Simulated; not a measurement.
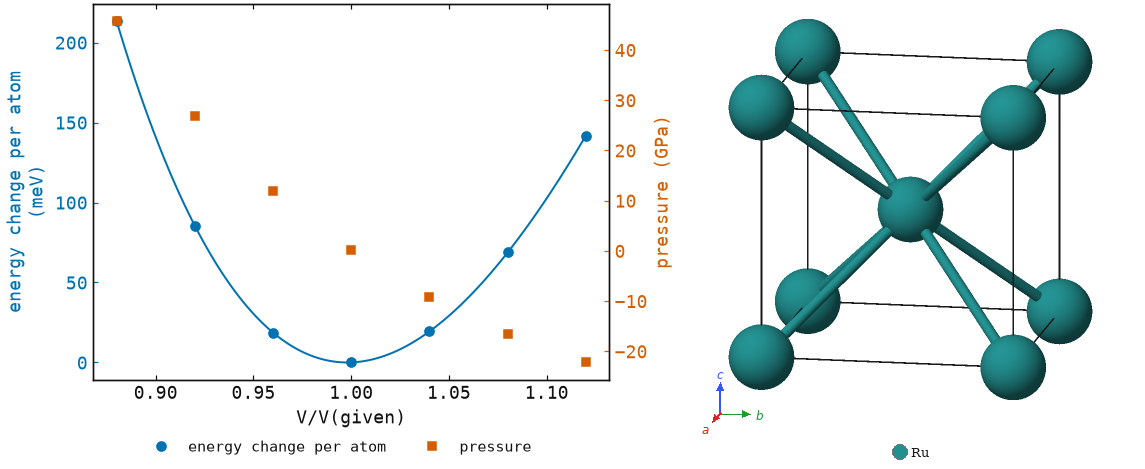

Figure. Energy change per atom and pressure against V/V(given) for Ru, space group Im-3m (No. 229). The conventional cell is drawn beside the plot.

V(given) is 14.48 Å³/atom.

A third-order Birch–Murnaghan fit gives V0 = 14.45 Å³/atom, B0 = 264 GPa and B′ = 4.9. The energy change per atom is 213 meV at V/V(given) 0.88 and 142 meV at 1.12; the lowest computed point is at V/V(given) 1.00 (0 meV), and no other minimum shows. The pressure falls from 45.73 GPa at V/V(given) 0.88 to −22.23 GPa at 1.12, and changes sign near 1.00.

Method: plane-wave DFT, scalar-relativistic PAW made under PBE with cores redone for the functional, no dispersion; the given relaxed cell is scaled uniformly, energy at zero smearing counts from the unscaled cell, pressure at the given Fermi-Dirac smearing is positive in compression. Level: RPBE, no spin polarisation.

| setting | value |
| --- | --- |
| wave cutoff | 420 eV |
| smearing width | 0.1 eV |
| k mesh | 16×16×16 |

Cell as given: a = 2.659 Å, b = 2.659 Å, c = 2.659 Å, α = 109.47°, β = 109.47°, γ = 109.47°; 1 atom.

One of the inputs:
```
crystal:
  lattice:
    - [-1.5145763944, 1.5145763944, 1.5145763944]
    - [1.5145763944, -1.5145763944, 1.5145763944]
    - [1.5145763944, 1.5145763944, -1.5145763944]
  atoms:
    - { symbol: Ru, position: [0.0, 0.0, 0.0] }
hamiltonian:
  xc: rpbe
  pseudopotentials:
    kind: paw
    paw:
      Ru: "pseudopotentials/Ru.paw"
basis:
  ecutwfc: 420
  fft_grid_basis: typed
kpoints:
  mp_grid: { grid: [16, 16, 16], shift: [0, 0, 0] }
magnetization:
  spin_polarized: false
scf:
  occupations: { method: fermi_dirac, width: 0.1 }
  lower_state_search: "off"
output:
  stress: true
```

Run times: 7 timed runs behind this (RPBE equation of state) took 1.1 to 1.6 s of wall time each (median 1.1 s), on 2 threads (processor not recorded). The program was a development build.
